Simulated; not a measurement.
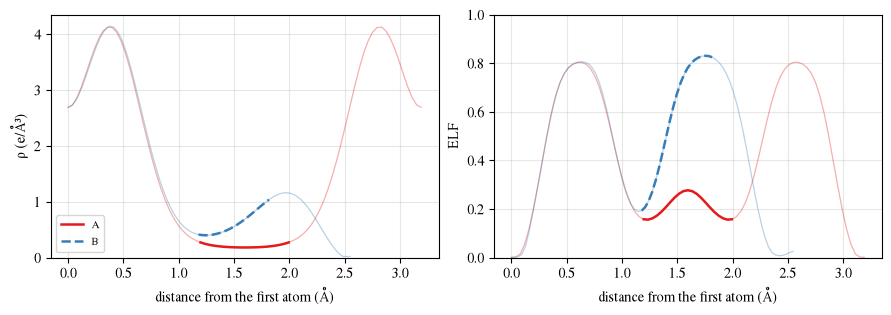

*Zr₂S. Valence pseudo-density and ELF along straight lines between neighbouring atoms. Thin, pale parts lie inside the atomic spheres.*

Space group P-3m1; a structure generated by program, which may or may not match a known phase; changed on purpose from its base cell (volume × 0.97, shape and atoms relaxed); computed pressure about 4 GPa in this cell.

These are results of DFT PBE, scalar-relativistic, plane waves, PAW, not measurements.

The density is the valence pseudo-density of a PAW calculation; it isn't the true density close to the nuclei.

Which curve belongs to which contact (Zr–S and Zr–Zr)? The first atom named is at distance zero.

Answer. Curve A: Zr–Zr (3.19 Å): ρ is about 0.18 e/Å³ halfway; the ELF is about 0.30 at the midpoint: no shared electron pair shows on this line. Curve B: Zr–S (2.55 Å): ρ is about 0.4 e/Å³ halfway; the ELF peaks at about 0.85 in the valence shell of S, 0.8 Å from its nucleus, and is about 0.25 at the midpoint (no localised pair shows between them).

Time and hardware: a run of the PBE fixed-volume relaxation behind this (3 atoms in its input) took 87 s of wall time on one thread of Arm Neoverse V2, with a peak memory of 0.54 GiB. The host was shared with other jobs. The program was a development build.
